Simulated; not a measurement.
System: Al (space group Im-3m).

Computed with an electronic-structure code: plane-wave DFT, scalar-relativistic PAW made under PBE with cores redone for the functional, no dispersion; the given relaxed cell is scaled uniformly, energy at zero smearing counts from the unscaled cell, pressure at the given Fermi-Dirac smearing is positive in compression. All runs: no spin polarisation.

- smearing width: 0.1 eV

Settings that differ: r2SCAN: wave cutoff 500 eV, k mesh 16×16×16; PBE: wave cutoff 420 eV, k mesh 15×15×15; V(given) differs: r2SCAN 16.24 Å³/atom, PBE 16.97 Å³/atom.

What does the calculation give for the energy change per atom against V/V(given), with one curve for each functional? The cases: r2SCAN; PBE.

The fitted equilibrium volumes, smallest first, are r2SCAN 16.18, PBE 16.91 Å³/atom. The fitted bulk moduli, smallest first, are PBE 68.5, r2SCAN 81.5 GPa.

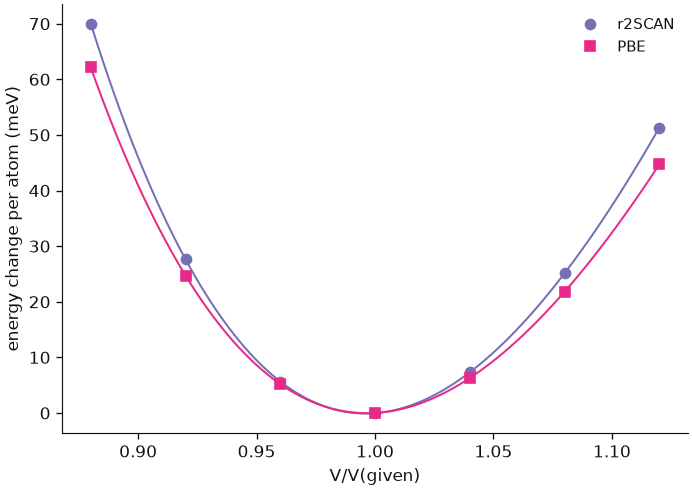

Timing: 14 timed runs behind this took 1 to 4.4 s of wall time each (median 1.8 s), on one thread of Intel Xeon Platinum 8259CL (Skylake/Cascade Lake). The hosts were shared with other jobs. The program was a development build.
